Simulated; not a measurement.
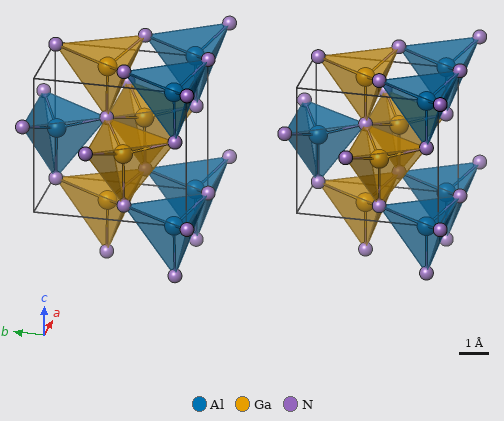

Two geometries of solid AlGaN$_{2}$ (a generated structure, set up in Pmn2_1), drawn at one scale. One is the start of a relaxation, the other its converged end. A polyhedral model of the cell of the calculation, seen from a free direction.

Computed with DFT, PBE, plane waves, PAW. (plane-wave cutoff 420 eV; k-point mesh 8 × 4 × 6; occupations fermi dirac; smearing width 0.02 eV; no spin polarisation; cell and atoms relaxed; force threshold 0.005 eV/Å)

> Which of the two is the end point?

The left one is the relaxed one. Over 8 accepted moves (10 points after the start) the energy falls by 357 meV per atom. The largest force component goes from 1.5 to 0.0006 eV/Å. The pressure goes from 61.00 to 0.01 GPa. The SCF was repeated twice at an unchanged geometry on a basis and grid sized afresh for the cell, which shifted the energy by 17.6 meV per atom at most. The largest moves relative to the cell, 0.057 Å, are those of N atoms. Largest moves by element: N 0.057 Å, Al 0.017 Å, Ga 0.015 Å. The drawn cell changes as follows: a 2.948 → 3.172 Å (+7.6 %), b 5.106 → 5.495 Å (+7.6 %), c 4.814 → 5.137 Å (+6.7 %); the volume changes by +23.6 %. Among the contacts that change: Ga–N 1.805 → 1.978 Å, Ga–N 1.805 → 1.955 Å, Al–N 1.805 → 1.921 Å, Al–N 1.805 → 1.896 Å. Bond angles that change, for instance: Al–N–Ga 109.5° → 112.1°, N–Al–N 109.5° → 111.9°, Al–N–Al 109.5° → 111.9°. The space group stays Pmn2_1 (No. 31).

Cost: the PBE relaxation behind this (8 atoms in its input) took 46 s of wall time on 2 threads of AMD EPYC 7R13 (Zen 3), with a peak memory of 0.65 GiB. The command was `dft run input.yaml --threads 2 --pin off --max-ram 20275MiB --backend cpu --events-out ev --progress --plain --runs-dir out`. The host was shared with other jobs. The program was a development build.
